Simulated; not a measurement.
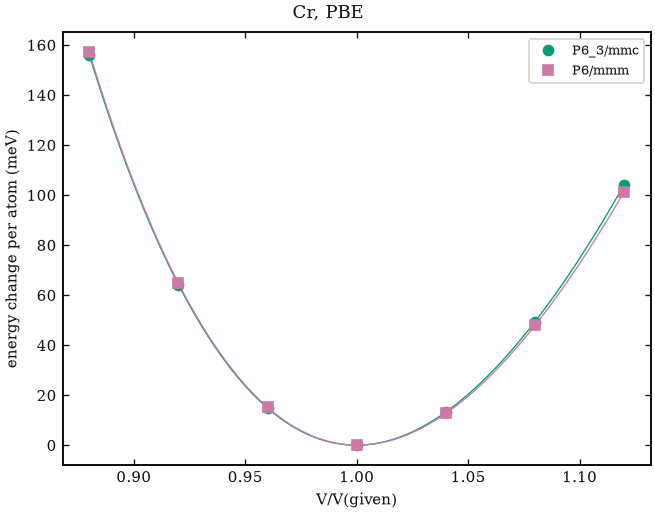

Computed with an electronic-structure code: plane-wave DFT, scalar-relativistic PAW made under PBE with cores redone for the functional, no dispersion; the given relaxed cell is scaled uniformly, energy at zero smearing counts from the unscaled cell, pressure at the given Fermi-Dirac smearing is positive in compression. Level: PBE, spin-polarised.

- wave cutoff: 420 eV
- smearing width: 0.05 eV

Energy change per atom against V/V(given), with one curve for each structure, for Cr. Each energy curve has its own zero, so the curves don't rank the structures.

Settings that differ: P6_3/mmc: k mesh 16×16×8; P6/mmm: k mesh 10×10×15; V(given) differs: P6_3/mmc 11.92 Å³/atom, P6/mmm 11.84 Å³/atom.

The fitted equilibrium volumes, smallest first, are P6/mmm 11.84, P6_3/mmc 11.91 Å³/atom. The fitted bulk moduli, smallest first, are P6/mmm 234, P6_3/mmc 235 GPa.

Caveats: search for a lower magnetic state is off.

Cost: 14 timed runs behind this (PBE equation of state; inputs of 2 to 3 atoms) took 32 to 60 s of wall time each (median 41 s), on one thread of Intel Xeon Platinum 8259CL (Skylake/Cascade Lake). The hosts were shared, so the times are rough. The program was a development build.
